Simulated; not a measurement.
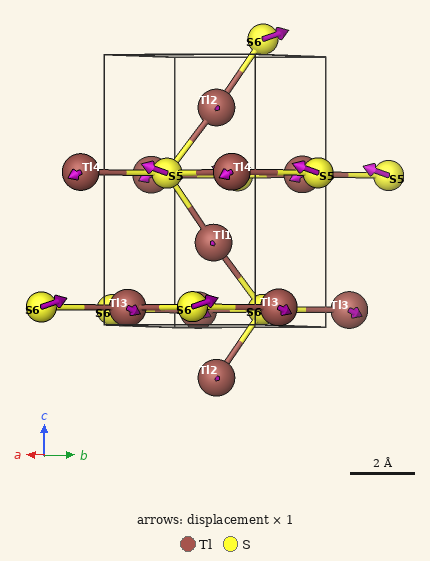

This is a relaxation of solid Tl2S (built on the Ag2S-36 type type). The starting structure is drawn; purple arrows show the displacements (the part carried along by the change of the cell is left out), at their true length.

The picture is a ball-and-stick view of the cell of the calculation, seen from a free direction.

Theory: DFT, PBEsol, plane waves, PAW.

Input file:
```yaml
crystal:
  lattice:
    - [2.69575577, -3.98378358, 0.0]
    - [2.69575577, 3.98378358, 0.0]
    - [0.0, 0.0, 8.56023548]
  atoms:
    - { symbol: Tl, position: [0.506543, 0.493457, 0.308784] }
    - { symbol: Tl, position: [0.493457, 0.506543, 0.808784] }
    - { symbol: Tl, position: [0.894005, 0.105995, 0.064651] }
    - { symbol: Tl, position: [0.105995, 0.894005, 0.564651] }
    - { symbol: S, position: [0.71671, 0.28329, 0.563818] }
    - { symbol: S, position: [0.28329, 0.71671, 0.063818] }
kpoints:
  mp_grid: { grid: [6, 6, 4] }
hamiltonian:
  xc: pbesol
scf:
  occupations: { method: fermi_dirac, width: 0.03 }
relax:
  f_tol: 0.01
  cell: {}
  max_steps: 120
```

Launched with:
```bash
dft run input.yaml --threads 2 --pin off --max-ram 29491MiB --backend cpu --events-out ev --progress --plain --runs-dir out
```

Which element moves most?

Answer. Sulfur: up to 1.00 Å, against 0.53 Å for thallium.

Describe the change and its energy.

Answer. The largest moves relative to the cell, 1.00 Å, are those of S5 and S6. S6 goes along [−3 3 1]. Largest moves by element: S 1.00 Å, Tl 0.53 Å. The volume changes by −12.4 %, with a = b 4.810 → 5.037 Å (+4.7 %), c 8.560 → 6.905 Å (−19.3 %), γ 111.8° → 113.2°. Some distances before and after: Tl3–S5 4.514 → 2.956 Å, Tl1–S5 2.751 → 3.371 Å, Tl1–S6 2.750 → 3.223 Å, Tl3–S6 2.836 → 3.146 Å. New near contacts form: Tl3–S5 (4.51 → 2.96 Å), Tl4–S6 (4.51 → 2.96 Å). The space group stays Cmc2_1 (No. 36). After 11 accepted moves (12 points after the start) the energy has fallen by 279 meV per atom. Largest force component: 1.6 eV/Å at the start, 0.0096 eV/Å at the end. Pressure: 2.02 GPa at the start and −0.02 GPa at the end. The SCF was repeated once at an unchanged geometry on a basis and grid sized afresh for the cell, which shifted the energy by 0.2 meV per atom at most. Cost: 75 s on 2 threads of AMD EPYC 7R13 Processor (Zen 3), with other jobs on the host, peak memory 0.68 GiB.
